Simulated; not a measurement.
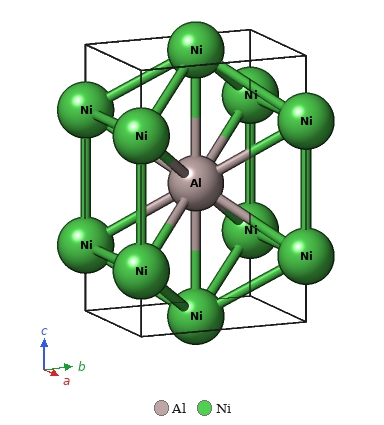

The image is a ball-and-stick drawing of a crystal, viewed slightly off an axis. The wireframe shows the simulation cell.

Full input:
```yaml
crystal:
  lattice:
    - [2.6159397522, 0.0, 0.0]
    - [0.0, 3.3985803684, 0.0]
    - [0.0, 0.0, 5.140070814]
  atoms:
    - { symbol: Al, position: [0.5, 0.5, 0.5] }
    - { symbol: Ni, position: [0.0, 0.0, 0.7535723443] }
    - { symbol: Ni, position: [0.0, 0.0, 0.2464276557] }
    - { symbol: Ni, position: [0.5, 0.5, 0.0] }
basis:
  ecutwfc: 420
kpoints:
  mp_grid: { grid: [18, 14, 10] }
  band_path:
    path:
      - [[0.0, 0.0, 0.0], [0.5, 0.0, 0.0], [0.5, 0.5, 0.0], [0.0, 0.5, 0.0], [0.0, 0.0, 0.0], [0.0, 0.0, 0.5], [0.5, 0.0, 0.5], [0.5, 0.5, 0.5], [0.0, 0.5, 0.5], [0.0, 0.0, 0.5]]
      - [[0.5, 0.0, 0.0], [0.5, 0.0, 0.5]]
      - [[0.0, 0.5, 0.0], [0.0, 0.5, 0.5]]
      - [[0.5, 0.5, 0.0], [0.5, 0.5, 0.5]]
    npoints: 14
hamiltonian:
  xc: pbesol
scf:
  occupations: { method: gaussian, width: 0.1 }
  n_extra_bands: 10
output:
  forces: true
  stress: true
  eigenvalues: true
  populations: true
  dos: { projected: true, de: 0.02, nscf_kmesh: { grid: [22, 17, 12] } }
  bader: true
  write_density: true
  write_potential: true
  elf: true
  volumetric_format: npy
```
Run as:
```sh
dft run input.yaml --threads 4 --pin off --max-ram 8192MiB --backend cpu --events-out ev --progress --plain --runs-dir out
```

All computed values are from DFT PBEsol, scalar-relativistic, plane waves, PAW. Settings: a cutoff energy of 420 eV, an 18×14×10 k-point mesh, Gaussian smearing of 0.1 eV, no spin polarisation (a spin-restricted run, not always the ground state).

Give the Bader charge of each element.

Al +1.70 e; Ni -0.72 to -0.26 e.

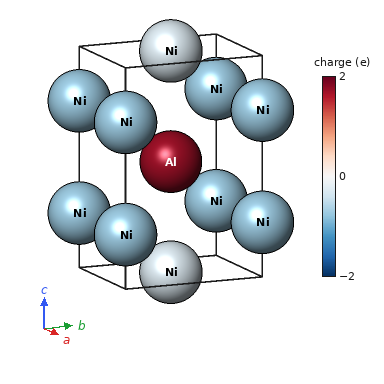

The atoms coloured by those charges.

It derives from a structure type filled with these elements by a generator (whether the compound takes this form wasn't checked). Earlier steps of the study, as a rule a relaxation of our own, may have changed the cell and positions, so they can lie some per cent off the listed ones. A calculation with the program used it as input.

At this level of theory the run's own cell isn't at rest (stretched, at -7 GPa), so its distances can differ from those at equilibrium, the more so the softer the solid.

The PBEsol single point behind this (4 atoms in its input) took 79 s on 4 threads of AMD EPYC (Zen 3), with a peak memory of 1.1 GiB. The host was shared with other jobs. The program was a development build.
